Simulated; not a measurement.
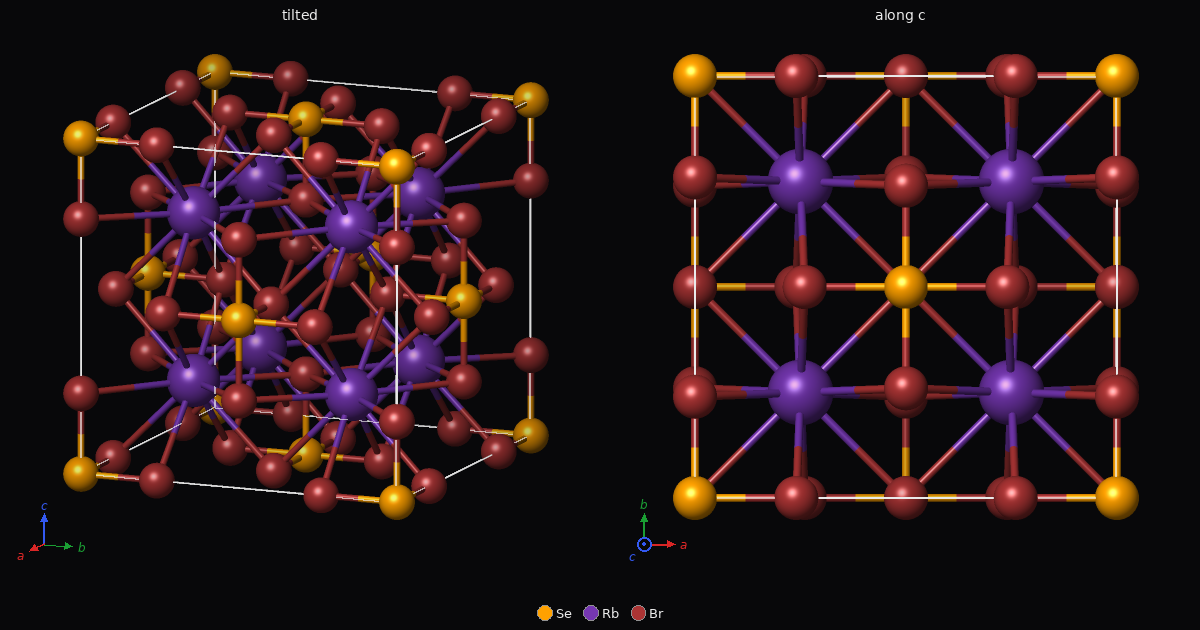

Structure drawing (ball-and-stick), viewed slightly off an axis and along the c axis. One conventional unit cell is framed, with atoms on its boundary repeated. Cell: a = 10.19 Å, b = 10.19 Å, c = 10.19 Å, α = 90.00°, β = 90.00°, γ = 90.00°.

The model is a generated cell, made by putting these elements into a known structure type (the compound may or may not exist in this form); its atoms and cell weren't optimised. An electronic-structure calculation with the program was run on it.

Describe the crystal.

Its composition is Rb2SeBr6. The atoms follow space group Fm-3m (No. 225); the Bravais lattice is face-centred cubic. Cell content 8 Rb, 4 Se, 24 Br; Z = 4. The neighbours of Se are six Br in an octahedral arrangement at about 2.4 Å. Each Rb has twelve Br in a cuboctahedral arrangement at about 3.6 Å. Each Br atom is coordinated by four Rb and one Se in a distorted square pyramidal arrangement (about 3.6 Å to Rb, 2.4 Å to Se). With all bonds counted the structure is a three-dimensional framework. Leaving out the bonds to Rb, what remains is separate SeBr6 groups.

Computed with DFT, PAW plane waves, PBE. Settings: E_cut = 420 eV, k-points about 0.21 Å⁻¹ apart, Gaussian smearing of 0.049 eV, no spin polarisation.

What does the calculation say: metal or gapped?

A semiconductor at this level, with a gap of 2.10 eV on the k-mesh.

How are the electrons shared out in a Bader analysis?

Rb +0.84 e; Se +0.91 e; Br -0.43 e.

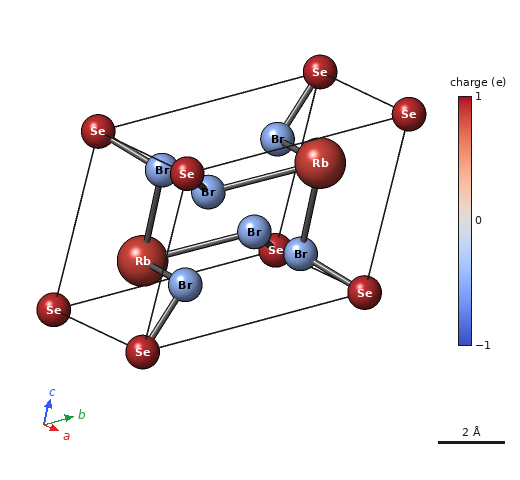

The atoms coloured by those charges. The run's cell of 9 atoms is drawn, so axes and origin can differ from the first picture.

Does this geometry sit at a stationary point of the energy?

No. The largest force is 1.48 eV/Å, on Br. The pressure is 6.7 GPa, so the cell would expand.

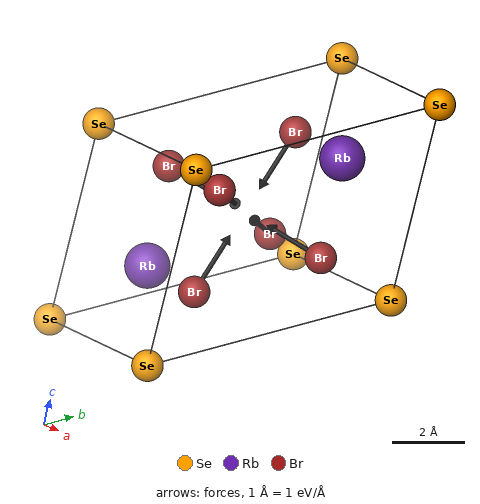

The forces as arrows. The run's cell of 9 atoms is drawn, so axes and origin can differ from the first picture.

Time and hardware: the run behind this (9 atoms in its input) took 78 s of wall time on one thread (processor not recorded). The program was a development build.
